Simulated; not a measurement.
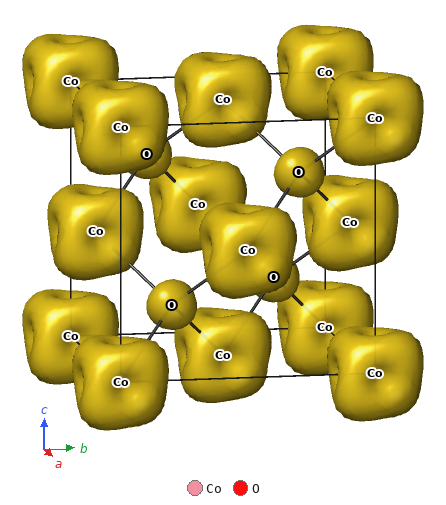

Figure 1: CoO. Isosurfaces of the spin density at +0.1 (yellow) and −0.1 e/Å³ (cyan), seen slightly off an axis. Sticks mark near contacts.

Space group F-43m; started from the zinc blende prototype, which need not be the ambient phase; computed pressure about −17 GPa in this cell; Hubbard U of 3.32 eV on Co d only; spin-polarised.

Computed with DFT r2SCAN+U, scalar-relativistic, plane waves, PAW.

Describe the spin distribution.

The spin density sits on Co: +2.6 μB (×4) in one cell of 8 atoms, with smaller moments on other sites: O (up to +0.14 μB): parallel moments, as they must be, since the calculation's own cell holds one magnetic site. The cell of the calculation (2 atoms) carries 3.0 μB of net spin moment. Only one sign reaches the isovalue.

Timing: the r2SCAN+U single point behind this (2 atoms in its input) took 31 s of wall time on one thread of Intel Xeon 6975P-C (Granite Rapids), with a peak memory of 0.85 GiB. The host was shared with other jobs. The program was a development build.
